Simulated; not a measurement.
```xyz
24
Lattice="3.4185 0.0000 0.0000 -1.7092 2.9605 0.0000 0.0000 0.0000 33.8400" Properties=species:S:1:pos:R:3 pbc="T T T"
Al    0.0000    0.0000    0.0376
Al    1.7093    0.9868   11.3174
Al    0.0000    1.9737   22.5977
In    0.0000    0.0000    8.5994
In    1.7093    0.9868   19.8793
In    0.0000    1.9737   31.1595
In    0.0000    1.9737    5.6438
In    0.0000    0.0000   16.9237
In    1.7093    0.9868   28.2039
In    1.7093    0.9868    2.6974
In    0.0000    1.9737   13.9773
In    0.0000    0.0000   25.2571
N     0.0000    0.0000   10.7885
N     1.7093    0.9868   22.0687
N     0.0000    1.9737   33.3486
N     0.0000    1.9737    7.7923
N     0.0000    0.0000   19.0722
N     1.7093    0.9868   30.3521
N     1.7093    0.9868    4.8435
N     0.0000    1.9737   16.1234
N     0.0000    0.0000   27.4036
N     0.0000    0.0000    1.8974
N     1.7093    0.9868   13.1776
N     0.0000    1.9737   24.4575
```

Space group R3m; started from the ordered alloy on zincblende lattice prototype, which need not be the ambient phase; computed pressure about 4 GPa in this cell.

Method: DFT, PBE with spin-orbit coupling, plane waves, PAW.

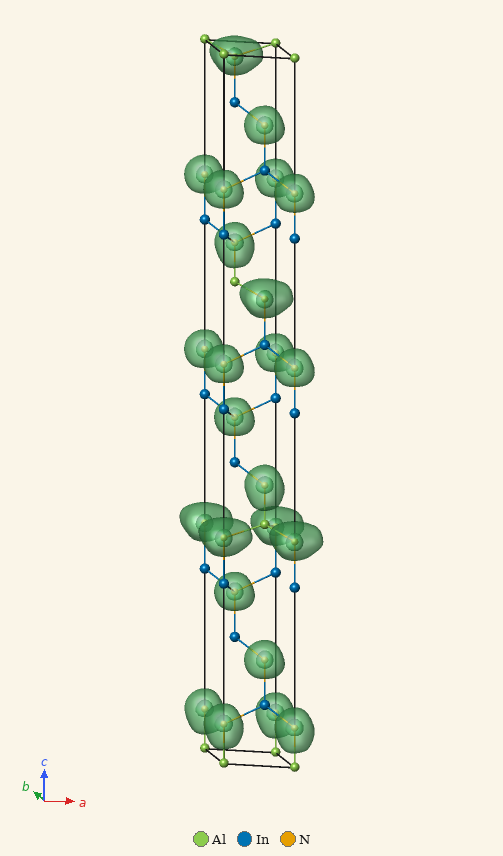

AlIn3N4. Isosurface of the ELF at 0.65 (green), seen slightly off an axis. Only the valence region is drawn (cores and ρ < 0.01 e/Å³ removed). Sticks mark near contacts.

Core electrons are frozen (PAW), and the valence fields are smoothed inside the atomic spheres.

Identify the bonds, lone pairs and shells in this picture.

The ELF exceeds this value in six regions on N in which the atom's valence shell and bonds are merged and six regions wrapped around N (the valence shell of each), counted in one cell of 24 atoms. Regions shared between cells count once.

Values along some short contacts:
Al–N (1.86 Å): the ELF peaks at about 0.90 in the valence shell of N, 0.7 Å from its nucleus, and is about 0.90 at the midpoint. In–N (2.13 Å): the ELF peaks at about 0.85 in the valence shell of N, 0.7 Å from its nucleus, and is about 0.25 at the midpoint (no shared electron pair shows on this line).

Cost: the run behind this (8 atoms in its input) took 37 s of wall time on 4 threads of Intel Xeon 6975P-C (Granite Rapids), with a peak memory of 1.7 GiB. Command: `dft run input.yaml --threads 4 --pin off --max-ram 6451MiB --backend cpu --events-out ev --progress --plain --runs-dir out`. The host was shared, and the program was a development build.
